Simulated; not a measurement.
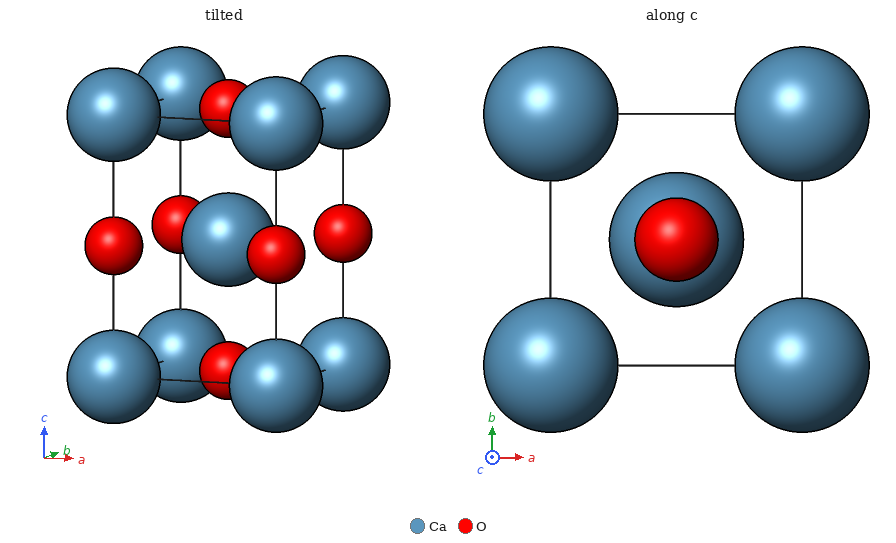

The crystal in a spheres-only representation, seen slightly off an axis and along the c axis. The conventional unit cell is drawn as a box.

CaO, space group I4/mmm (No. 139), a = 3.255 Å, b = 3.255 Å, c = 4.903 Å, α = 90.00°, β = 90.00°, γ = 90.00°. The cell started as a structure type filled with these elements by a generator (whether the compound takes this form wasn't checked). The cell was then strained or its atoms displaced on purpose. It was run through an electronic-structure code as a DFT input.

This one geometry was computed with an electronic-structure code (DFT, plane waves, PAW) at three levels of theory: HSE06, PBE and r2SCAN. It was relaxed with r2SCAN and then strained.

Question: Which level gives the highest pressure at this volume, and what does that say about its equilibrium volume?

Answer: Highest: PBE (11.4 GPa), which points to the largest equilibrium volume. Lowest, with the smallest volume: HSE06 (9.2 GPa) and r2SCAN (9.1 GPa). Levels within 0.5 GPa of each other can't be told apart.

Question: How does the band gap change with the level of theory?

Answer: PBE: a gap of 3.52 eV, indirect; r2SCAN: a gap of 4.07 eV, indirect; HSE06: a gap of 5.20 eV, indirect.

Question: Collect the results in a table.

Answer:
| level | cutoff (eV) | k-mesh of the run's cell | gap (eV) | pressure (GPa) |
| --- | --- | --- | --- | --- |
| HSE06 | 420 | 6×6×6 | 5.20 | 9.2 |
| PBE | 420 | 10×10×10 | 3.52 | 11.4 |
| r2SCAN | 500 | 10×10×10 | 4.07 | 9.1 |

Gaps are taken on the k-mesh, the band path or extra points of each run.

Wall time of the runs with 2 atoms in the input: PBE single point, 0.98 s on 2 threads; r2SCAN single point, 2 s on 2 threads; HSE06 single point, 18 s on one NVIDIA H100 GPU, with 2 threads. They ran on 2 threads of AMD EPYC 7R13 (Zen 3), plus one NVIDIA H100 GPU for one of the runs. The times give a sense of scale, and aren't a controlled comparison. The hosts were shared, and the program was a development build.
